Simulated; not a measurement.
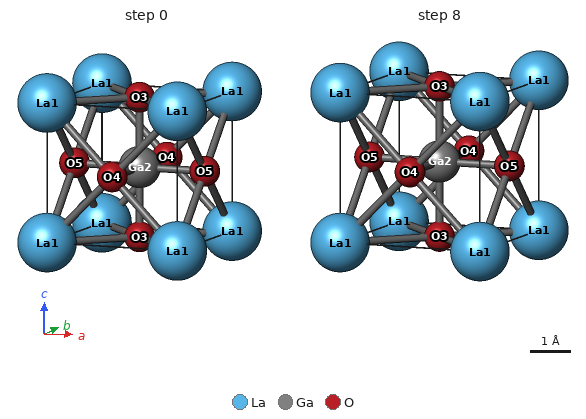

The structure of a crystal of LaGaO3 (built on the cubic perovskite type) before (left) and after (right) a relaxation, at one scale.

Style: ball-and-stick. Shown: the cell of the calculation, slightly off an axis.

Level of theory: DFT, PBEsol, plane waves, PAW. Set-up: plane-wave cutoff 420 eV; k-point mesh 6 × 6 × 6; occupations fermi dirac; smearing width 0.03 eV; no spin polarisation; cell and atoms relaxed; force threshold 0.01 eV/Å; at most 120 steps.

Question: What changed between the two?

Answer: The atoms keep their places relative to the cell (all moves are under 0.005 Å). Cell: a = b = c 3.598 → 3.864 Å (+7.4 %). Volume +23.9 %. Among the contacts that change: La1–La1 3.598 → 3.864 Å, La1–Ga2 3.116 → 3.347 Å, La1–O3 2.544 → 2.733 Å, Ga2–O3 1.799 → 1.932 Å. The space group stays Pm-3m (No. 221). Over 6 accepted moves (8 points after the start) the energy falls by 1.927 eV per cell of the calculation. All forces vanish by symmetry, so only the cell relaxes. Pressure: 67.28 GPa at the start and 0.04 GPa at the end. The SCF was repeated twice at an unchanged geometry on a basis and grid sized afresh for the cell, which shifted the energy by 0.139 eV per cell of the calculation at most.

The PBEsol relaxation behind this (5 atoms in its input) needed 5.5 s on 2 threads of AMD EPYC 7R13 (Zen 3), with a peak memory of 0.41 GiB. Launch command: `dft run input.yaml --threads 2 --pin off --max-ram 20275MiB --backend cpu --events-out ev --progress --plain --runs-dir out`. The host was shared, and the program was a development build.
